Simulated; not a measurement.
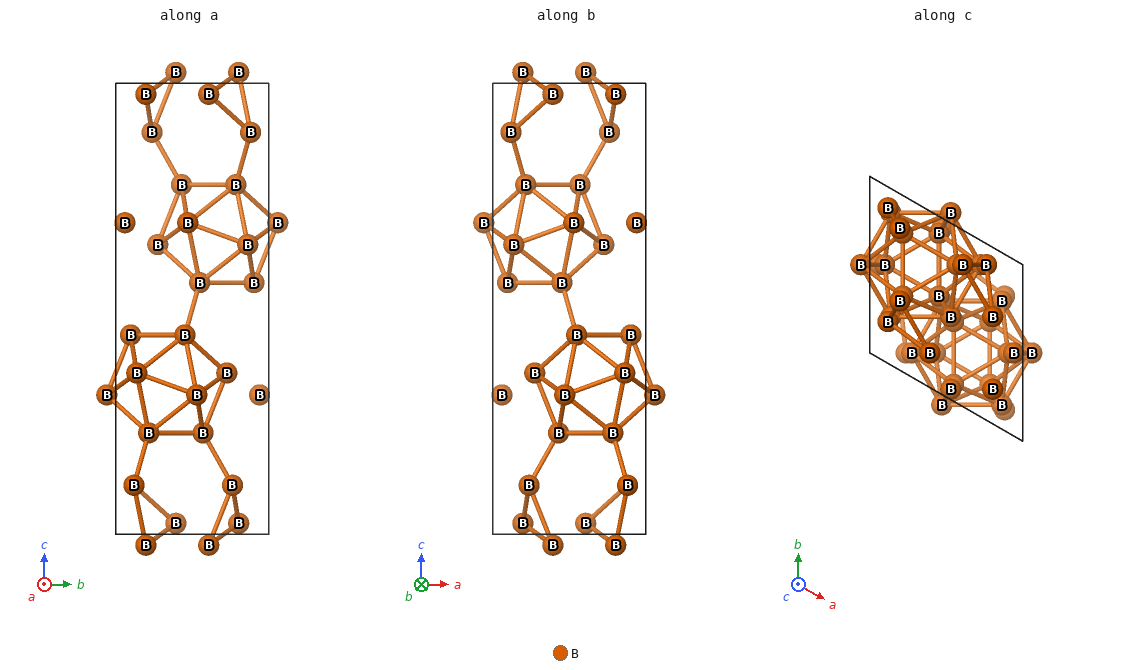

An orthographic ball-and-stick view of the structure, along the a axis, along the b axis and along the c axis. The lines enclose the conventional unit cell; boundary atoms appear with their images.

The lattice constants are a = 4.896 Å, b = 4.896 Å, c = 12.510 Å, α = 90.00°, β = 90.00°, γ = 120.00°.

Treated as bonds: B–B up to 1.95 Å (cut-off distances).

The composition is B.

Question: Which Bravais lattice does it have?

Answer: Rhombohedral (trigonal R) lattice; the crystal system is trigonal.

Question: Describe the bonded network.

Answer: The bonds build a three-dimensional framework.

Starting structure: a structure type known for this element. The cell was then set to another volume. It was relaxed at fixed volume with DFT r2SCAN, scalar-relativistic, plane waves, PAW.

Time and hardware: a run of the r2SCAN fixed-volume relaxation behind this (12 atoms in its input) took 16 s of wall time on 8 threads (processor not recorded). The program was a development build.
